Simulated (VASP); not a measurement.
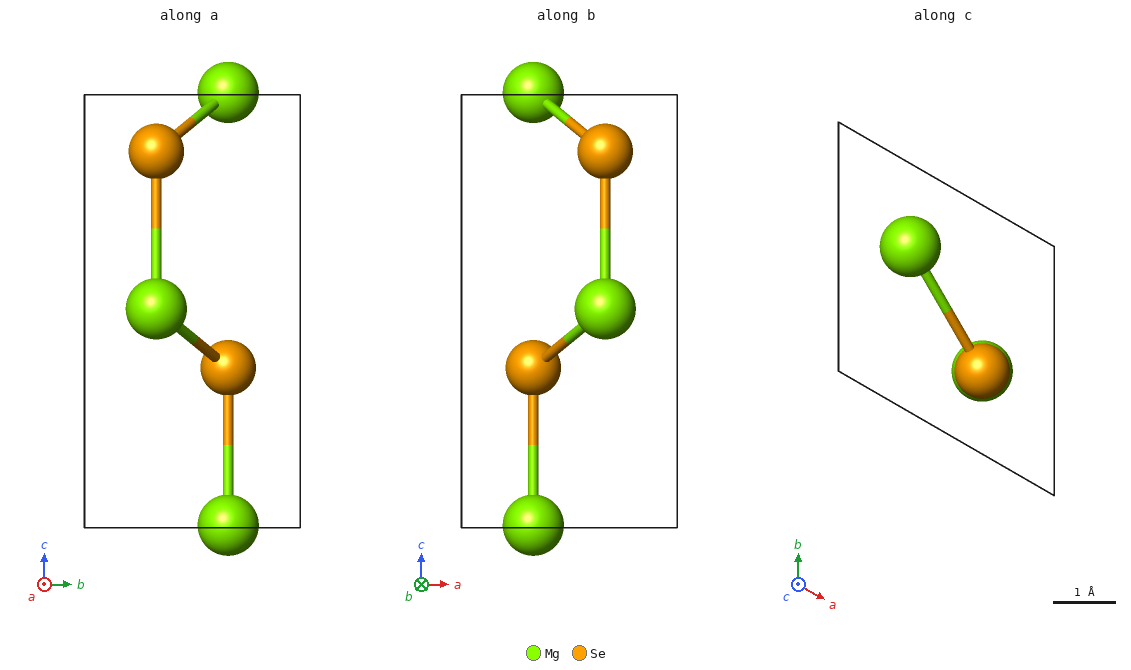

We look at a ball-and-stick model of the crystal along the a axis, along the b axis and along the c axis. Lines trace the edges of the conventional unit cell.

Lattice parameters: a = 4.0539 Å, b = 4.0539 Å, c = 7.0455 Å, α = 90.000°, β = 90.000°, γ = 120.000°.

Question: Write down what is shown as a CIF with its space group and independent sites, with free fractional coordinates to two decimals.

Answer:
```cif
data_structure
_symmetry_space_group_name_H-M 'P 63 m c'
_symmetry_Int_Tables_number 186
_cell_length_a 4.0539
_cell_length_b 4.0539
_cell_length_c 7.0455
_cell_angle_alpha 90.000
_cell_angle_beta 90.000
_cell_angle_gamma 120.000
_cell_volume 100.27
loop_
_atom_site_label
_atom_site_type_symbol
_atom_site_symmetry_multiplicity
_atom_site_Wyckoff_symbol
_atom_site_fract_x
_atom_site_fract_y
_atom_site_fract_z
_atom_site_occupancy
Mg1 Mg 2 b 0.3333 0.6667 0.01 1
Se1 Se 2 b 0.3333 0.6667 0.37 1
```

It goes back to a structure type filled with these elements by a generator (whether the compound takes this form wasn't checked). The cell was then strained or its atoms displaced on purpose. It was the input of a calculation with VASP.

Cost: the PBE single point behind this (4 atoms in its input) took 74 s of wall time on one MPI rank of Intel Xeon Platinum 8488C. Command: `mpirun -np 1 vasp_std`. The host was shared, so the time is rough.
